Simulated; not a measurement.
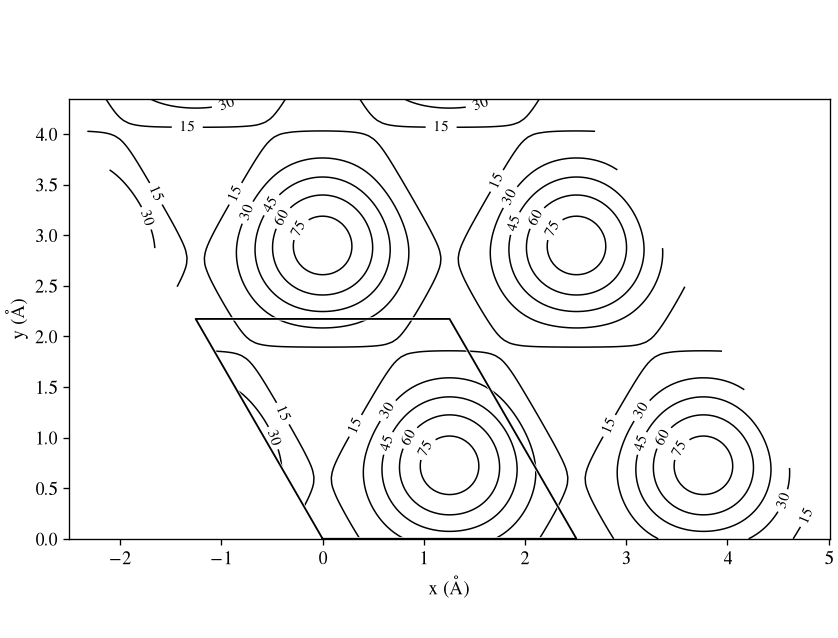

Energy landscape of a bilayer of two BN sheets of the honeycomb type, the upper one turned by 180 degrees about the normal (4 atoms in the cell). The upper layer of a bilayer is slid over the lower one; relaxed at each slide: nothing; the origin of the map has B3 above B1; the distance between the facing planes is held at 3.33 Å. Places are given modulo a cell vector. The map is drawn in real space over the plane of the slide. The scan uses a 6 × 6 grid; 10 points were computed and 26 follow by symmetry. Energies are in mJ/m², from the lowest grid point. At a held distance the lowest stacking need not be the one that binds best once the distance relaxes. Theory: DFT PBE+D3(BJ), scalar-relativistic, plane waves, PAW. Settings: cutoff 420 eV, k-mesh 12×12×1, gaussian smearing 0.05 eV, no spin polarisation.

In the figure: contour lines labelled in mJ/m², the outline of one cell of the 2 × 2 shown. Between grid points the surface is interpolated. 

Describe this landscape.

Answer. The lowest grid point is at (2/6, 4/6) of the cell vectors. A higher local minimum lies near (0/6, 0/6) of the cell vectors (9 mJ/m² above the lowest at that grid point). The highest grid point, (4/6, 2/6) of the cell vectors, lies 84 mJ/m² above the lowest. On the interpolated surface the easiest way out of the lowest well to the well at (0/6, 0/6) of the cell vectors passes a barrier of about 14 mJ/m². Facing atoms of the upper layer at the lowest point: B above N, N above B; at the highest: B above a hollow, N above N.

The values on the grid:

```csv
"second ↓, first →",0/6,1/6,2/6,3/6,4/6,5/6
5/6,16,13,10,10,13,16
4/6,31,10,0,10,31,41
3/6,38,10,10,38,66,66
2/6,31,13,31,66,84,66
1/6,16,16,41,66,66,41
0/6,9,16,31,38,31,16
```

Each point was launched as `dft run input.yaml --threads 1 --pin off --max-ram 3072MiB --backend cpu --events-out ev --progress --plain --runs-dir out`. The whole map (10 points run) took 90 s on 1 thread of Arm Neoverse V1 (shared host).

PAW datasets: the set soft_1.
